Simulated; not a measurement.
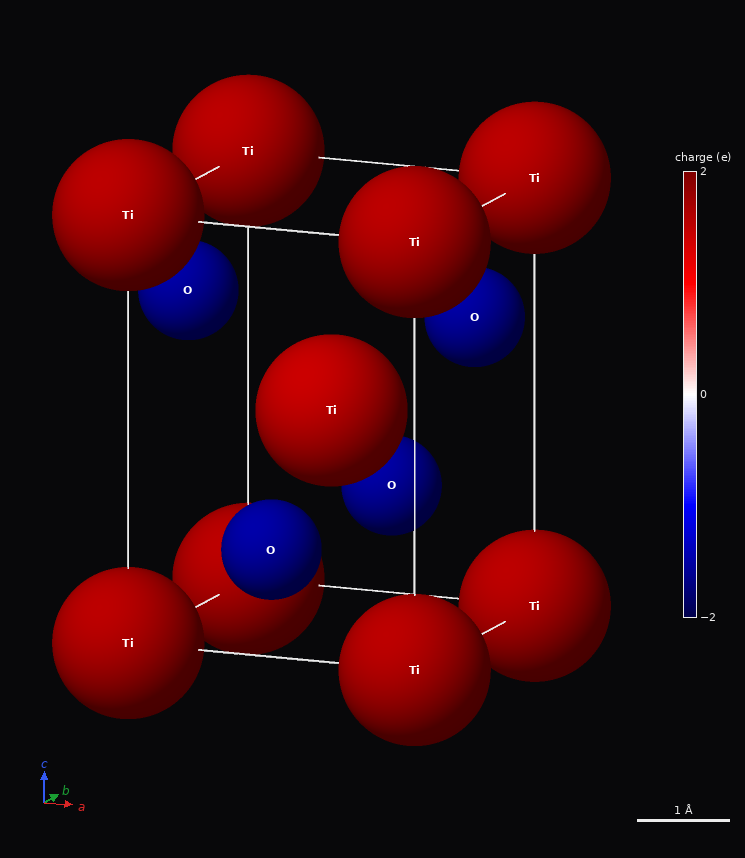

The figure gives a spheres-only picture of the atoms, viewed slightly off an axis. One simulation cell is framed, with atoms on its boundary repeated. The atoms of this TiO cell are coloured by their Bader charge.

Theory: DFT, PAW plane waves, PBE+U. Numerical settings: plane waves up to 420 eV, k-points on a 7×7×5 grid, Fermi-Dirac smearing of 0.1 eV, U_eff = 4.12 eV on Ti d, collinear spins. The state is ferromagnetic.

Question: Summarise the charge transfer.

Answer: Most positive: Ti; most negative: O. Charges: about Ti +1.5 to +1.6 e; O -1.5 e.

The geometry is that of a generated cell, made by putting these elements into a known structure type (the compound may or may not exist in this form), without relaxation. The program was used for an electronic-structure calculation on it.

At this level of theory the cell isn't at rest (compressed, at 8 GPa and force components up to 0.7 eV/Å), so its distances can differ from those at equilibrium, the more so the softer the solid, and its magnetic state may change on relaxation.

Timing: the run behind this (4 atoms in its input) needed 75 s of wall time on one thread (processor not recorded). The program was a development build.
